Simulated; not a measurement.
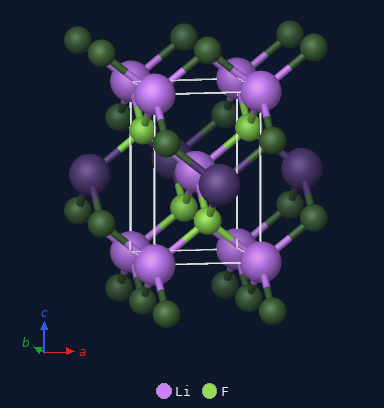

Crystal structure, ball-and-stick style, seen slightly off an axis. One conventional unit cell is outlined, and atoms on its boundary appear in each equivalent place. Atoms of adjacent cells appear where they bond to atoms in the box, in fainter colours.

LiF, space group I-4m2 (No. 119), a = 2.885 Å, b = 2.885 Å, c = 4.562 Å, α = 90.00°, β = 90.00°, γ = 90.00°. Its origin is a structure type filled with these elements by a generator (whether the compound takes this form wasn't checked). The cell was then strained or its atoms displaced on purpose. The program was used for an electronic-structure calculation on it.

This one geometry was computed with an electronic-structure code (DFT, plane waves, PAW) at three levels of theory: HSE06, PBE and r2SCAN. It was relaxed with r2SCAN and then strained.

Which level gives the highest pressure at this volume, and what does that say about its equilibrium volume?

Answer. Highest: PBE (5.3 GPa), which points to the largest equilibrium volume. Lowest, with the smallest volume: r2SCAN (2.2 GPa). Levels within 0.5 GPa of each other can't be told apart.

How does the band gap change with the level of theory?

Answer. PBE: a gap of 8.04 eV, indirect, though the smallest direct gap is only 2 meV larger; r2SCAN: a gap of 8.79 eV, indirect, though the smallest direct gap is only 2 meV larger; HSE06: a gap of 10.24 eV, indirect, though the smallest direct gap is only 1 meV larger.

Collect the results in a table.

Answer.
| level | cutoff (eV) | k-mesh of the run's cell | gap (eV) | pressure (GPa) |
| --- | --- | --- | --- | --- |
| HSE06 | 420 | 8×8×8 | 10.24 | 3.0 |
| PBE | 420 | 10×10×10 | 8.04 | 5.3 |
| r2SCAN | 500 | 10×10×10 | 8.79 | 2.2 |

Gaps are taken on the k-mesh, the band path or extra points of each run.

Wall times with 2 atoms in the input: PBE single point, 0.76 s; r2SCAN single point, 1.5 s; HSE06 single point, 15 s. They ran on 4 threads (processor not recorded). Launch command: `dft run input.yaml --threads 4 --pin off --max-ram 3686MiB --backend cpu --events-out ev --progress --plain --runs-dir out`. The times give a sense of scale, and aren't a controlled comparison. The program was a development build.
